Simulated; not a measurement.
Given this structure, the geometry relaxed with the program, DFT PBE, scalar-relativistic, plane waves, PAW; the starting structure was generated, so it need not be a known form of this composition, written in its standard cell:

```yaml
crystal:
  lattice:
    - [3.56215, 0.00000, 0.00000]
    - [-1.78107, 3.08491, 0.00000]
    - [0.00000, 0.00000, 26.18402]
  atoms:
    - { symbol: Pb, position: [0.00000, 0.00000, 0.00000] }
    - { symbol: Pb, position: [0.33333, 0.66667, 0.88964] }
    - { symbol: Pb, position: [0.00000, 0.00000, 0.77703] }
    - { symbol: Pb, position: [0.66667, 0.33333, 0.33333] }
    - { symbol: Pb, position: [0.00000, 0.00000, 0.22297] }
    - { symbol: Pb, position: [0.66667, 0.33333, 0.11036] }
    - { symbol: Pb, position: [0.33333, 0.66667, 0.66667] }
    - { symbol: Pb, position: [0.66667, 0.33333, 0.55631] }
    - { symbol: Pb, position: [0.33333, 0.66667, 0.44369] }
```

What does the kinematic electron diffraction pattern along [100] look like at 200 kV (B = 0.5 Å²)?

The spots form an oblique net whose two shortest vectors correspond to d = 8.73 Å and 3.06 Å, 83.3° apart. They are 0 0 3 (itself too weak to see) and 0 -1 1. The pattern has symmetry 2. The lattice centring (R) removes all reflections that break −h + k + l = 3n; reflections such as 0 0 3 are allowed by the space group alone, but for these atoms absent or too weak to see.

Strongest reflections with d > 1.04 Å, one of each family (|F|² from tabulated Gaussian fits of the electron scattering factors, times a small damping for the curvature of the Ewald sphere):

```csv
hkl,d (Å),I (strongest = 100)
0 0 9,2.909,100
0 1 -4,2.791,69
0 1 5,2.658,62
0 1 -13,1.687,31
0 0 18,1.455,30
0 1 14,1.599,25
```

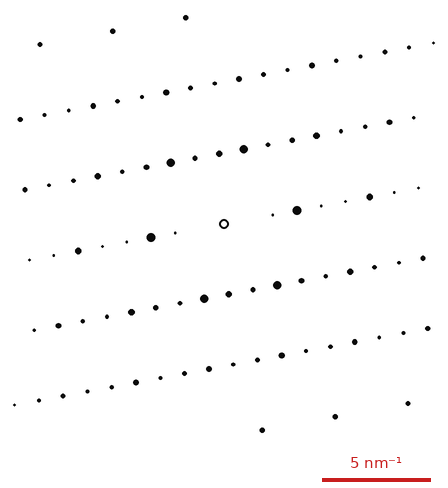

Calculated pattern, seen from the source side with [100] pointing towards the source.

The PBE cell relaxation behind this (3 atoms in its input) took 90 s (wall time) on one thread (processor not recorded). The program was a development build.
